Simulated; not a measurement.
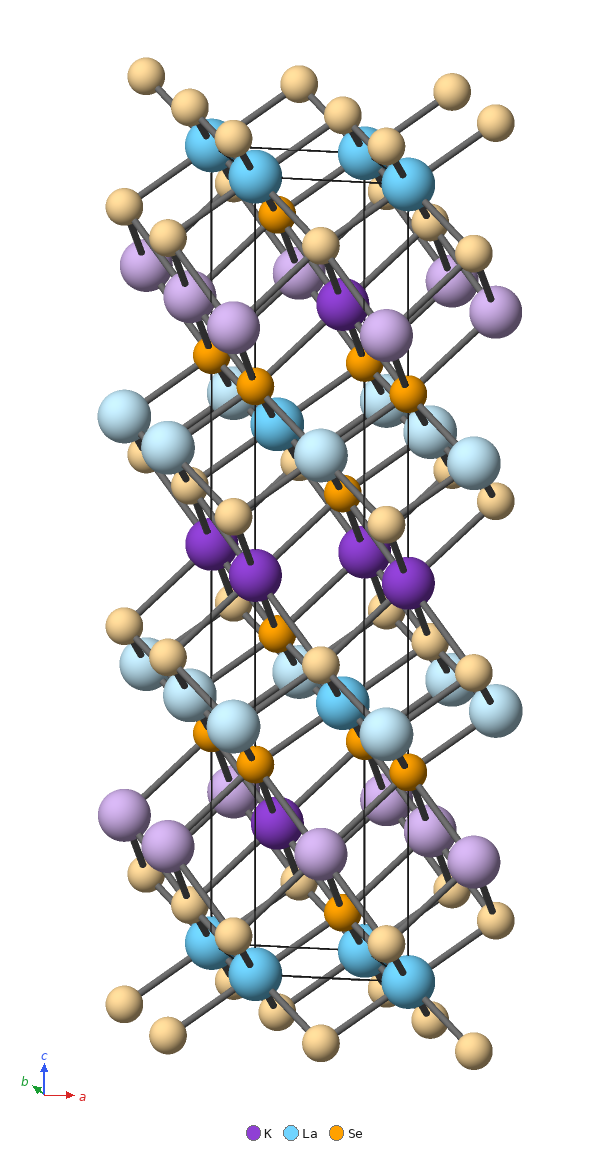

Crystal structure, ball-and-stick style, seen slightly off an axis. The parallelepiped is the conventional unit cell. Atoms of adjacent cells appear where they bond to atoms in the box, in fainter colours.

KLaSe₂, α-NaFeO₂ type, space group R-3m (No. 166), a = 4.451 Å, b = 4.451 Å, c = 23.020 Å, α = 90.00°, β = 90.00°, γ = 120.00°. The model was built from a structure type filled with these elements by a generator (whether the compound takes this form wasn't checked). Earlier steps of the study, as a rule a relaxation of our own, may have changed the cell and positions, so they can lie some per cent off the listed ones. An electronic-structure calculation with the program was run on it.

This one geometry was computed with an electronic-structure code (DFT, plane waves, PAW) at five levels of theory: r2SCAN, LDA, PBEsol, HSE06 and PBE with spin-orbit coupling.

**Which level gives the highest pressure at this volume, and what does that say about its equilibrium volume?**

Highest: r2SCAN (-0.4 GPa), HSE06 (-0.4 GPa) and PBE with spin-orbit coupling (0.0 GPa), which points to the largest equilibrium volume. Lowest, with the smallest volume: LDA (-3.2 GPa). Levels within 0.5 GPa of each other can't be told apart.

**How does the band gap change with the level of theory?**

LDA: a gap of 2.19 eV on the k-mesh; PBE with spin-orbit coupling: a gap of 2.19 eV on the k-mesh; PBEsol: a gap of 2.23 eV on the k-mesh; r2SCAN: a gap of 2.68 eV on the k-mesh; HSE06: a gap of 3.06 eV on the k-mesh.

**Collect the results in a table.**

| level | cutoff (eV) | k-mesh of the run's cell | gap (eV) | pressure (GPa) |
| --- | --- | --- | --- | --- |
| r2SCAN | 500 | 10×10×10 | 2.68 | -0.4 |
| LDA | 420 | 10×10×10 | 2.19 | -3.2 |
| PBEsol | 420 | 10×10×10 | 2.23 | -1.8 |
| HSE06 | 420 | 4×4×4 | 3.06 | -0.4 |
| PBE with spin-orbit coupling | 420 | 10×10×10 | 2.19 | 0.0 |

Gaps are taken on the k-mesh or band path of each run.

Wall times with 4 atoms in the input: LDA single point, 18 s; PBEsol single point, 19 s; r2SCAN single point, 39 s; HSE06 single point, 82 s; PBE single point with spin-orbit coupling, 2.7 min. They ran on 2 threads of Arm Neoverse V2. Launch command: `dft run input.yaml --threads 2 --pin off --max-ram 2662MiB --backend cpu --events-out ev --progress --plain --runs-dir out`. Each time covers all that its run computed. The hosts were shared, so the times are rough. The program was a development build.
